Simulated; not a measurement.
Mo (Pm-3m, No. 221): the geometry relaxed with DFT, r2SCAN, plane waves (500 eV) with PAW, scalar-relativistic; the starting structure was generated, so it need not be a known form of this composition.

```cif
data_structure
_symmetry_space_group_name_H-M 'Pm-3m'
_symmetry_Int_Tables_number 221
_cell_length_a 2.5919
_cell_length_b 2.5919
_cell_length_c 2.5919
_cell_angle_alpha 90.000
_cell_angle_beta 90.000
_cell_angle_gamma 90.000
_cell_volume 17.41
loop_
_atom_site_label
_atom_site_type_symbol
_atom_site_symmetry_multiplicity
_atom_site_Wyckoff_symbol
_atom_site_fract_x
_atom_site_fract_y
_atom_site_fract_z
_atom_site_occupancy
Mo1 Mo 1 a 0.00000 0.00000 0.00000 1
```

What will a dark-field STEM-like image along [210] show? Simulated incoherent Z contrast: every atom adds Z^1.7 spread by a probe of 0.69 Å full width; channelling and multiple scattering are left out. The probe carries 25 % of its weight in a tail 2.5 times as wide.

The columns repeat on a rectangular net of 1.16 × 2.59 Å (plane group p2mm). All columns are alike (Mo). The shortest distance between visible columns is 1.16 Å in projection. Along the beam the structure repeats every 5.80 Å.

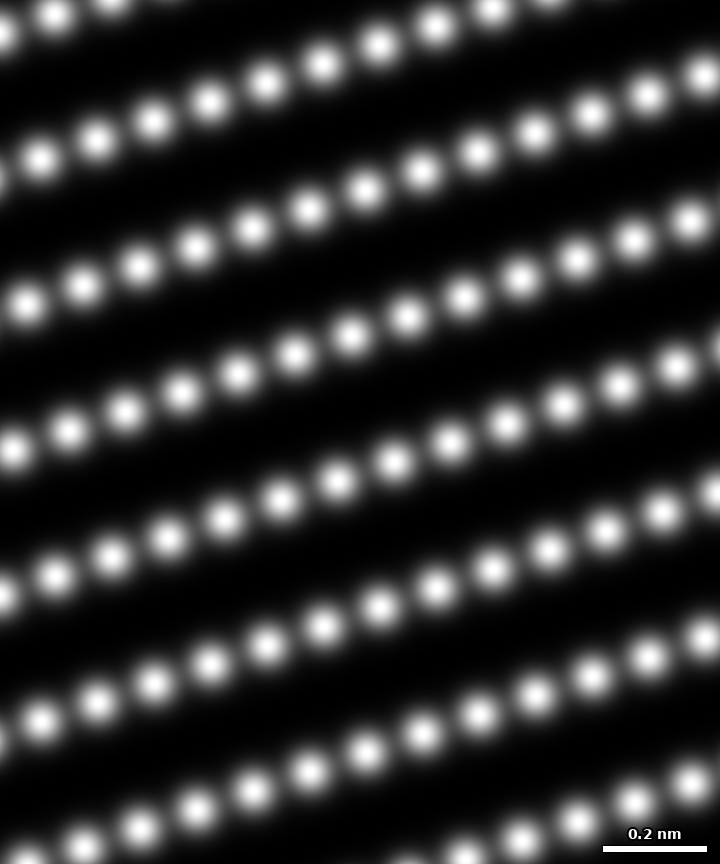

The simulated image.

Cost: the r2SCAN relaxation behind this took 16 s (wall time) on one thread of Intel Xeon Platinum 8259CL (Skylake/Cascade Lake). Command: `dft run input.yaml --threads 1 --pin off --max-ram 3584MiB --backend cpu --events-out ev --progress --plain --runs-dir out`. The host was shared, so the time is rough. The program was a development build.
